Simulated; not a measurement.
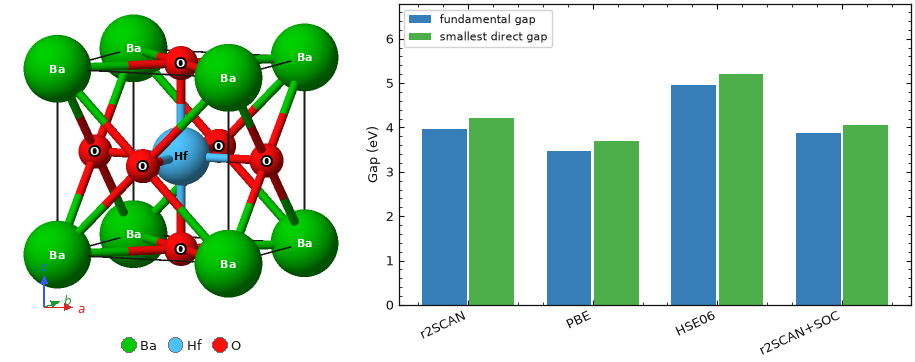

Gaps of BaHfO$_{3}$, space group Pm-3m, 5 atoms in the cell, cubic perovskite type, hydrostatic strain +3.0%, at several levels of theory on one cell (plane waves and PAW; edges over the mesh and the special points).

How does the gap depend on the level, and does its kind change?

Answer. In rising order: PBE 3.47 eV, r2SCAN+SOC 3.88 eV, r2SCAN 3.97 eV and HSE06 4.96 eV. It is indirect at every level.

Time and hardware: 4 timed runs behind this needed 1.7 to 41 s of wall time each, on 2 threads of AMD EPYC 7R13 (Zen 3), plus one NVIDIA H100 GPU for 2 of the runs. Shared hosts; development build.
